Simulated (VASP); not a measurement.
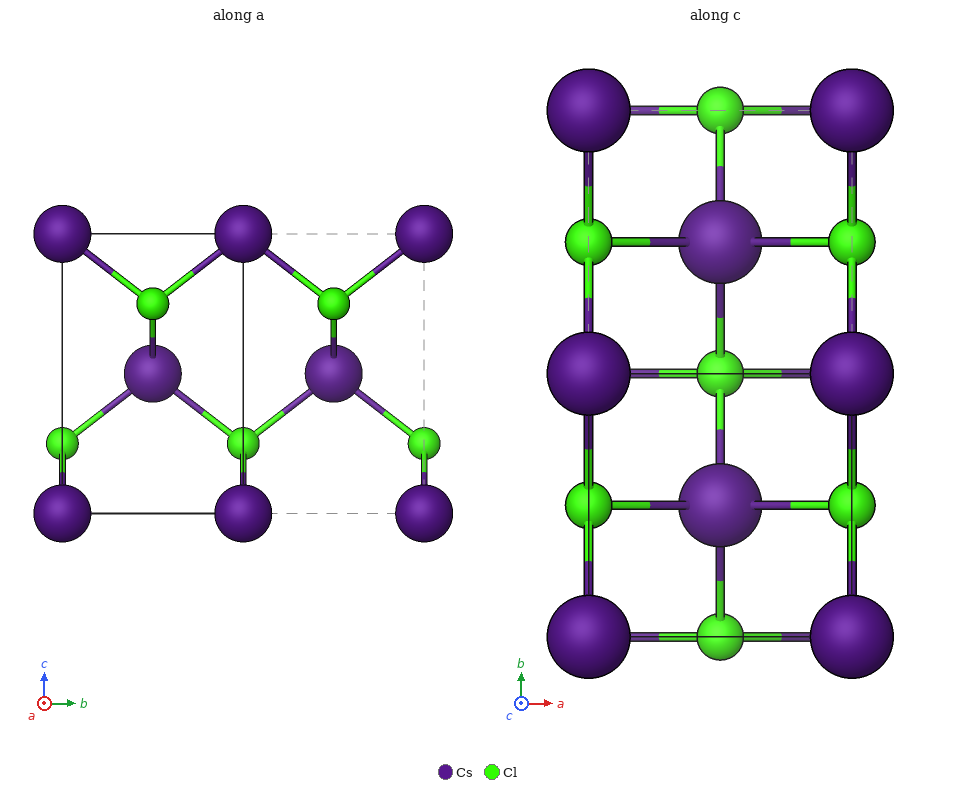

Ball-and-stick drawing of the structure, looking along the a axis and along the c axis. 1×2×1 cells are drawn; the solid outline is the conventional unit cell.

CsCl, space group I-4m2 (No. 119), a = 5.33 Å, b = 5.33 Å, c = 8.24 Å, α = 90.00°, β = 90.00°, γ = 90.00°.

Method used: DFT, r2SCAN, plane waves, PAW (VASP). It ran with 520 eV cutoff, k-points about 0.23 Å⁻¹ apart, Gaussian smearing of 0.01 eV.

**Is it conducting or gapped at this level?**

An insulator at this level, with a gap of 4.93 eV, indirect; the smallest direct gap is 5.17 eV.

**What is the computed pressure?**

The computed pressure is 0.1 GPa, close to zero.

Its origin is a structure type filled with these elements by a generator (whether the compound takes this form wasn't checked). The cell was then strained or its atoms displaced on purpose. It went into a calculation with VASP.

Timing: the r2SCAN single point behind this (2 atoms in its input) took 1.8 min of wall time on one MPI rank of Intel Xeon 6975P-C. Launch command: `mpirun -np 1 vasp_std`. The host was shared with other jobs.
